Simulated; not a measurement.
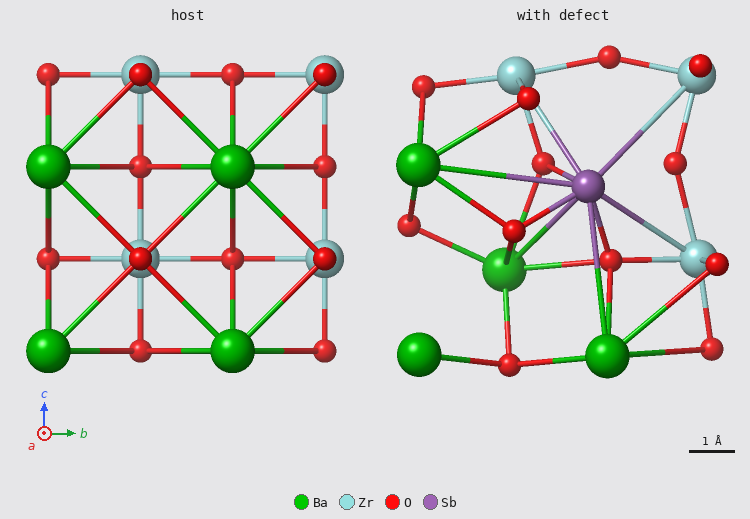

Left: perfect BaZrO3. Right: the same region with a pair of point defects, after relaxing the atoms in a supercell of 40 sites. The picture is a ball-and-stick view of the atoms within 5.4 Å of one point, in a slice 4.2 Å thick across the line of sight, seen along the a axis.

All numbers below come from DFT, PBEsol, PAW, plane waves. Settings: plane-wave cutoff 420 eV; k-point mesh 1 × 1 × 1; mesh shifted by (0.25, 0.25, 0.25); collinear spin. Fermi-Dirac smearing of 0.01 eV. The axes drawn are those of the host's conventional cell.

### What kind of defect was made?

A barium atom is replaced by antimony and a zirconium atom is replaced by barium, the two sites 3.6 Å apart.

The charge state of the cell is 0.

### How does the lattice respond?

In the host the Ba atom has 12 O at 2.96 Å; the Sb atom ends with 3 O at 2.03 Å. In the host the Zr atom has 6 O at 2.09 Å; the Ba atom ends with 6 O at 2.39 to 2.58 Å. Of the host's atoms, an oxygen atom moves furthest from its site, by 0.84 Å. The Sb atom itself moves about 0.77 Å from where it was put, the exact value depending on how a shift of the host is counted. The Ba atom itself moves about 0.44 Å from where it was put, the exact value depending on how a shift of the host is counted. The cell's net moment is 1.00 μB.

Limits of the set-up: the periodic images lie only 8.4 Å apart, so the values are limited by the cell's size.

Timing: the run behind this (40 atoms in its input, 3 SCF iterations) took 3.1 min (wall time) on 8 threads of Arm Neoverse V1. Command: `dft run in.yaml --threads 8 --pin off --max-ram 13300MiB --runs-dir r --events-out ev --progress --plain`. The machine was shared, so the time is rough. The program was a development build.
